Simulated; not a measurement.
**Geometry relaxation of In₂GaP₃ (part 2 of 2)**

Continued. System: In₂GaP₃ (6 atoms in the cell). Method: DFT PBE, scalar-relativistic, plane waves, PAW, no spin polarisation; cutoff 420 eV, 12×12×4 k-mesh, fixed occupations. The structure was made by a generator, so it may or may not be a known phase.

Geometry of the input (Å; fractional positions):
```
4.1073  0.0000  0.0000
-2.0537  3.5570  0.0000
0.0000  0.0000  10.0979
In 0.0000  0.0000  0.9932
In 0.6667  0.3333  0.3390
Ga 0.3333  0.6667  0.6657
P  0.0000  0.0000  0.7376
P  0.3333  0.6667  0.4298
P  0.6667  0.3333  0.0847
```

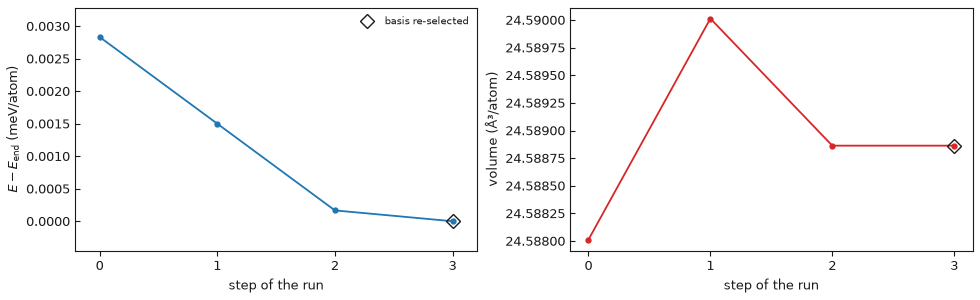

Figure 1. Progress of the relaxation, step by step (the first geometry is step 0 here and step 1 in the log). The energy falls by next to nothing (0.0 meV per atom) in 2 geometry steps. Largest force component: 0.0091 eV/Å at the start, 0.00051 eV/Å at the end. The pressure goes from 0.00 to 0.00 GPa. No atom moves by more than 0.005 Å relative to the cell. The space group stays P3m1 (No. 156). A last SCF at the same geometry on a re-selected plane-wave basis shifts the energy by next to nothing (0.0 meV per atom). (Atoms are counted from 1 in the order of the input.)

```
basis re-selected at this cell: Δ(F+E_penalty+E_count) = -9.763e-7 eV, ΔP = -0.000 GPa vs the last step (what re-selecting the basis moved, of the pressure what is left beyond the Pulay correction that the steps carried, after the strain that the cell walked since its last selection, with what the two solves' SCF thresholds leave and, on support functions, any second-order correction that the steps lacked; it is no measure of the basis error at this ecutwfc). This SCF's stress stands 1.29e-3 GPa from its target on what of the cell is left free (relax.cell.stress_tol is 1.00e-2 GPa) and its largest allowed force component is 5.09e-4 eV/Å (relax.f_tol is 1.00e-3 eV/Å): within both
SCF converged after 7 iterations
Free energy (F): -17247.387329 eV
Harris-Foulkes:  -17247.387329 eV  (|F-HF|=7.28e-12)
Internal energy: -17247.387329 eV  (E = F + TS)
E sigma→0 (E₀):  -17247.387329 eV
Fermi energy:    6.549024 eV
--- Per-component energies (eV) ---
  E_band       = -186.783125
  E_kinetic    = 809.539407
  E_local      = -5109.596952  (includes V_loc(G=0)·N_el)
  E_nonlocal   = 1261.687330
  E_hartree    = 2166.306620
  E_xc         = -682.012184
  E_vxc        = -436.149220  (∫ρ·V_xc dr)
  E_paw        = -12009.359442  (= ΣΔE_a)
  E_vpaw       = -1044.876837  (= ΣTr[D̂ρ^β])
  E_aug_tail   = -0.000060  (compensation charges beyond the density's cutoff)
  E_ewald      = -3683.952049
  E_smearing   = -0.000000  (= −TS)
  E_closure    = 0.000000  (closes the sum)
  Σ components = -17247.387329   (vs F -17247.387329, Δ=0.00e0)
--- Forces (eV/Å), atoms counted from 1 ---
  atom   1  In    -0.00000000     0.00000000    -0.00015577
  atom   2  In    -0.00000000     0.00000000     0.00000932
  atom   3  Ga    -0.00000000     0.00000000    -0.00049033
  atom   4  P      0.00000000    -0.00000000     0.00013447
  atom   5  P      0.00000000    -0.00000000     0.00050856
  atom   6  P      0.00000000    -0.00000000    -0.00000643
  max |Σ_I F_I| component: 1.82e-7 eV/Å
--- Stress (GPa, compression-positive) ---
        0.000353      -0.000000      -0.000000
       -0.000000       0.000353       0.000000
       -0.000000       0.000000      -0.001286
  P = ⅓ Tr σ = -0.0002 GPa (-0.002 kbar)
--- Band table (eV; the first three rows and the last of 69) ---
  k-point 0: bands = ["-8.1211", "-8.0649", "-8.0649", "-8.0124", "-8.0124", "-7.6834", "-7.6225", "-7.6068", "-7.6068", "-7.5752", "-7.5752", "-7.4743", "-7.4743", "-7.4452", "-7.4452", "-5.0565", "-3.9640", "-3.8781", "1.7010", "1.9364", "5.4610", "5.4610", "5.9171", "5.9171", "6.3916", "6.5490", "6.5490", "6.9738", "7.8774", "8.5053", "10.3998", "10.3998", "10.4750"]
  k-point 1: bands = ["-8.1212", "-8.0649", "-8.0649", "-8.0123", "-8.0123", "-7.6824", "-7.6237", "-7.6069", "-7.6069", "-7.5750", "-7.5750", "-7.4743", "-7.4743", "-7.4452", "-7.4452", "-4.9875", "-4.3467", "-3.5130", "0.9791", "2.9426", "5.4311", "5.4311", "5.4845", "6.0122", "6.0122", "6.4692", "6.4692", "7.3465", "8.1569", "8.5454", "10.4826", "10.4935", "10.4935"]
  k-point 2: bands = ["-8.1212", "-8.0649", "-8.0649", "-8.0123", "-8.0123", "-7.6813", "-7.6249", "-7.6071", "-7.6071", "-7.5749", "-7.5749", "-7.4743", "-7.4743", "-7.4451", "-7.4451", "-4.8622", "-4.5986", "-3.3314", "0.6551", "4.0788", "4.3316", "5.4065", "5.4065", "6.1527", "6.1527", "6.3388", "6.3388", "7.4248", "8.4327", "8.6020", "10.6008", "10.6022", "10.6022"]
  k-point 68: bands = ["-8.1096", "-8.0985", "-8.0482", "-8.0163", "-8.0139", "-7.7384", "-7.7164", "-7.5703", "-7.5396", "-7.5382", "-7.5371", "-7.4827", "-7.4789", "-7.4510", "-7.4468", "-2.9780", "-2.8799", "-2.6536", "0.4688", "1.0769", "1.1153", "3.2512", "3.4820", "3.5044", "4.3160", "4.4282", "4.4832", "10.0068", "10.0804", "10.1268", "10.6250", "10.7695", "10.9614"]
--- Relaxed structure (3 steps of the walk, 3 accepted, 1 SCFs on fresh bases) ---
  F+E_penalty+E_count = -17247.38732915 eV   max|allowed force component| = 5.086e-4 eV/Å   (the final SCF, on the basis selected at the relaxed cell)
  cell:  # Å, volume = 147.5332 Å³
    - [4.108230710988356, -2.887386000606856e-11, 2.0233294186532323e-31]
    - [-2.0541153554691727, 3.55783216033776, -2.4931430991152085e-20]
    - [-5.8888608603162056e-33, -7.077634444231819e-20, 10.093676733400438]
  atoms:
    - { symbol: In, position: [5.610783145030381e-22, 1.1221566290168222e-21, 0.9932086812869615] }
    - { symbol: In, position: [0.6666666666666665, 0.33333333333333337, 0.33906004923323113] }
    - { symbol: Ga, position: [0.33333333333333337, 0.6666666666666666, 0.6657899144935596] }
    - { symbol: P, position: [-6.086267307545346e-21, -1.2172534615235533e-20, 0.7374611353052588] }
    - { symbol: P, position: [0.33333333333333337, 0.6666666666666666, 0.42979181349570755] }
    - { symbol: P, position: [0.6666666666666665, 0.33333333333333337, 0.08468840618528113] }
```

## Trajectory as extended XYZ (Å, eV, eV/Å), 4 frames, from step=1 to step=4
```
6
Lattice="4.1073 0.0000 0.0000 -2.0537 3.5570 0.0000 0.0000 0.0000 10.0979" Properties=species:S:1:pos:R:3:forces:R:3 step=1 energy=-17247.38731 pressure_GPa=0.00
In    0.0000    0.0000   10.0292    0.0000   0.0000   0.0010
In    2.0537    1.1857    3.4230    0.0000   0.0000   0.0030
Ga    0.0000    2.3714    6.7224    0.0000   0.0000   0.0048
P     0.0000    0.0000    7.4479    0.0000   0.0000  -0.0091
P     0.0000    2.3714    4.3400    0.0000   0.0000   0.0013
P     2.0537    1.1857    0.8555    0.0000   0.0000  -0.0009
6
Lattice="4.1088 0.0000 0.0000 -2.0544 3.5583 0.0000 0.0000 0.0000 10.0916" Properties=species:S:1:pos:R:3:forces:R:3 step=2 energy=-17247.38732 pressure_GPa=-0.00
In    0.0000    0.0000   10.0229    0.0000   0.0000   0.0007
In    2.0544    1.1861    3.4221    0.0000   0.0000  -0.0018
Ga    0.0000    2.3722    6.7194    0.0000   0.0000  -0.0054
P     0.0000    0.0000    7.4414    0.0000   0.0000   0.0060
P     0.0000    2.3722    4.3373    0.0000   0.0000   0.0005
P     2.0544    1.1861    0.8544    0.0000   0.0000   0.0000
6
Lattice="4.1082 0.0000 0.0000 -2.0541 3.5578 0.0000 0.0000 0.0000 10.0937" Properties=species:S:1:pos:R:3:forces:R:3 step=3 energy=-17247.38733 pressure_GPa=-0.00
In    0.0000    0.0000   10.0251    0.0000   0.0000  -0.0002
In    2.0541    1.1859    3.4224    0.0000   0.0000   0.0000
Ga    0.0000    2.3719    6.7203    0.0000   0.0000  -0.0005
P     0.0000    0.0000    7.4437    0.0000   0.0000   0.0001
P     0.0000    2.3719    4.3382    0.0000   0.0000   0.0005
P     2.0541    1.1859    0.8548    0.0000   0.0000   0.0000
6
Lattice="4.1082 0.0000 0.0000 -2.0541 3.5578 0.0000 0.0000 0.0000 10.0937" Properties=species:S:1:pos:R:3:forces:R:3 step=4 energy=-17247.38733 pressure_GPa=-0.00
In    0.0000    0.0000   10.0251    0.0000   0.0000  -0.0002
In    2.0541    1.1859    3.4224    0.0000   0.0000   0.0000
Ga    0.0000    2.3719    6.7203    0.0000   0.0000  -0.0005
P     0.0000    0.0000    7.4437    0.0000   0.0000   0.0001
P     0.0000    2.3719    4.3382    0.0000   0.0000   0.0005
P     2.0541    1.1859    0.8548    0.0000   0.0000   0.0000
```

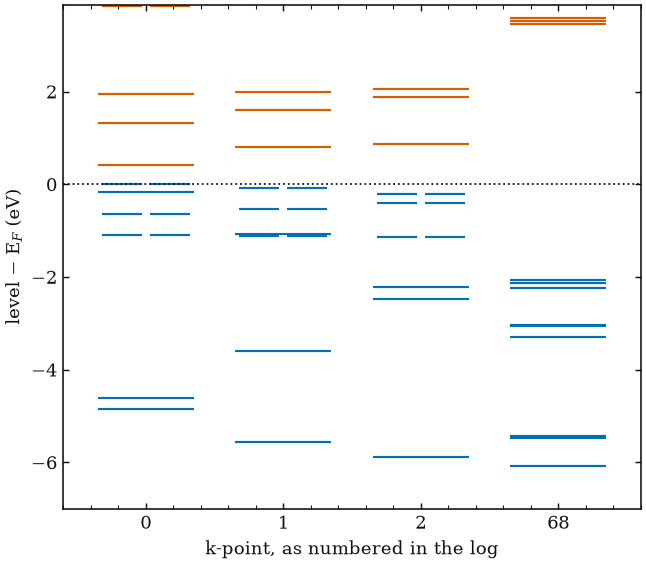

Figure 2. Kohn–Sham levels near the Fermi level (dotted) at the few k-points that the log prints; levels within 0.02 eV of each other stand side by side. Among these points the highest filled and lowest empty levels are 0.42 eV apart, which is the gap on the mesh.

The PBE cell relaxation behind this (6 atoms in its input) took 44 s of wall time on 4 threads of Arm Neoverse V1, with a peak memory of 0.63 GiB. Command: `dft run input.yaml --threads 4 --pin off --max-ram 8192MiB --backend cpu --events-out ev --progress --plain --runs-dir out`. The host was shared, so the time is rough. The program was a development build.
